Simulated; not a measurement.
This input was run:

```
crystal:
  lattice:
    - [3.8852814697, 0.0, 0.0]
    - [-1.9426407348, 3.3647524536, 0.0]
    - [0.0, 0.0, 30.7783045984]
  atoms:
    - { symbol: Pt, position: [0.3333333333, 0.6666666667, 0.291110807] }
    - { symbol: Se, position: [0.6666666667, 0.3333333333, 0.3384627802] }
    - { symbol: Te, position: [0.6666666667, 0.3333333333, 0.2476677149] }
  periodic: [true, true, false]
kpoints:
  mp_grid: { grid: [12, 12, 1] }
  band_path:
    path:
      - [0, 0, 0]
      - [0.5, 0, 0]
      - [0.333333333333, 0.333333333333, 0]
      - [0, 0, 0]
    npoints: 10
hamiltonian:
  xc: pbe
scf:
  occupations: { method: fermi_dirac, width: 0.02 }
  n_extra_bands: 4
output:
  forces: true
  stress: true
  eigenvalues: true
```

System: a single layer of TePtSe, 3 atoms in the cell, relaxed with r2SCAN.

Method: PBE, built-in PAW set, no spin polarisation, no spin-orbit coupling, 12×12×1 k mesh, 420 eV cutoff, Fermi-Dirac smearing of 0.02 eV.

What will the band structure and density of states look like? The path is Γ–M–K–Γ.

A metal: bands cross the Fermi level along this path. At K the nearest levels lie 1.60 eV below and 0.27 eV above the Fermi level. The density of states is about 1.7 per eV and cell at the Fermi level (mean within 0.1 eV) and changes fast nearby: within 0.3 eV it runs from 0.96 to 2.3 per eV and cell.

Spin-orbit coupling is left out, which matters for Pt, Te and Se. The bands overlap only a little at an even electron count, and semilocal functionals can close small gaps, so the real material need not be a metal. The sheet was built from a prototype and needn't be a known or stable phase. Bands are joined in order of energy, so crossings between the computed points show as kinks or gaps.

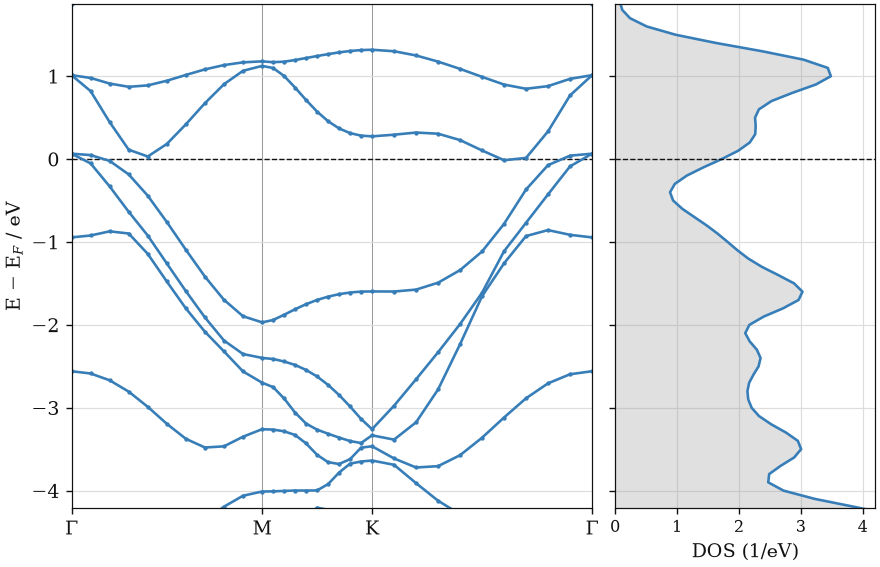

Band structure and density of states. Energies are counted from the Fermi level. The DOS curve is built from the levels of the k mesh with Gaussians 0.55 eV wide, which also blur the band edges; ripples of that width can come from the mesh.
